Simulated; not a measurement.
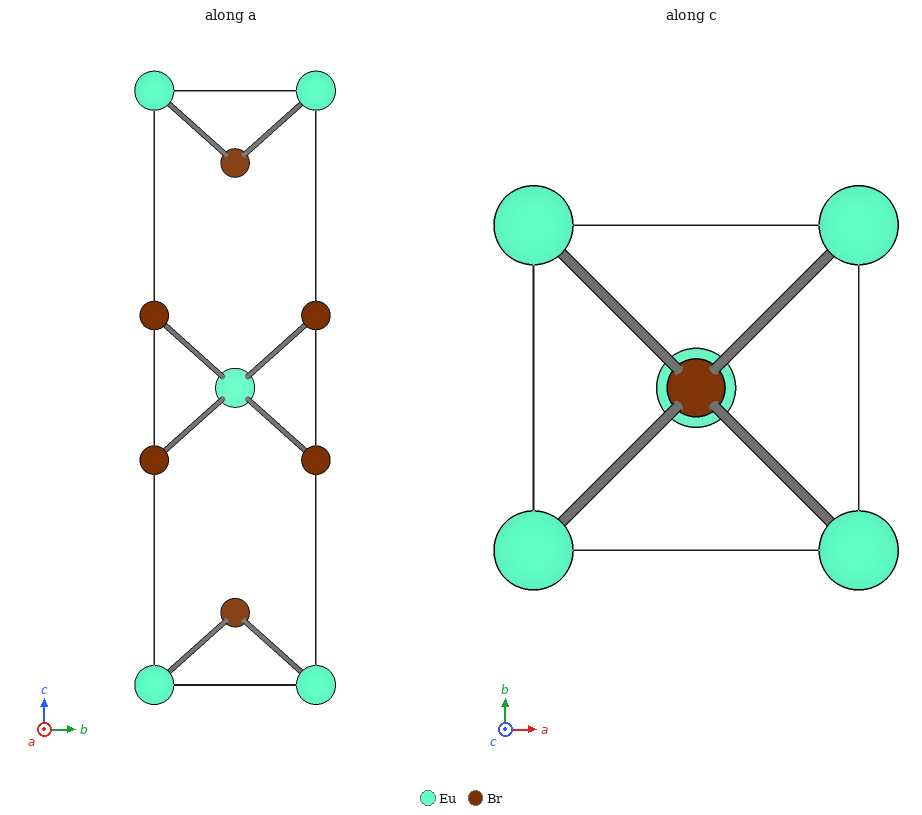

This ball-and-stick model is shown along the a axis and along the c axis. The edges of the conventional unit cell are marked.

EuBr2, space group I4/mmm (No. 139), a = 3.85 Å, b = 3.85 Å, c = 14.16 Å, α = 90.00°, β = 90.00°, γ = 90.00°.

Setup: DFT PBE+U, scalar-relativistic, plane waves, PAW; a plane-wave cutoff of 420 eV, k-points about 0.29 Å⁻¹ apart, Gaussian smearing of 0.05 eV, U_eff = 6.00 eV on Eu f, collinear spins. The state is ferromagnetic, in a cell of 3 atoms.

**Metal or not?**

A semiconductor at this level, with a gap of 2.07 eV on the k-mesh (the true edges may lie between mesh points, so the gap can be somewhat smaller).

The structure comes from a structure type filled with these elements by a generator (whether the compound takes this form wasn't checked). It was relaxed at fixed volume with the program, DFT PBE+U, scalar-relativistic, plane waves, PAW.

Cost: the PBE+U fixed-volume relaxation behind this (3 atoms in its input) took 2 min (wall time) on 2 threads of Arm Neoverse N1, with a peak memory of 0.64 GiB. The host was shared, and the program was a development build.
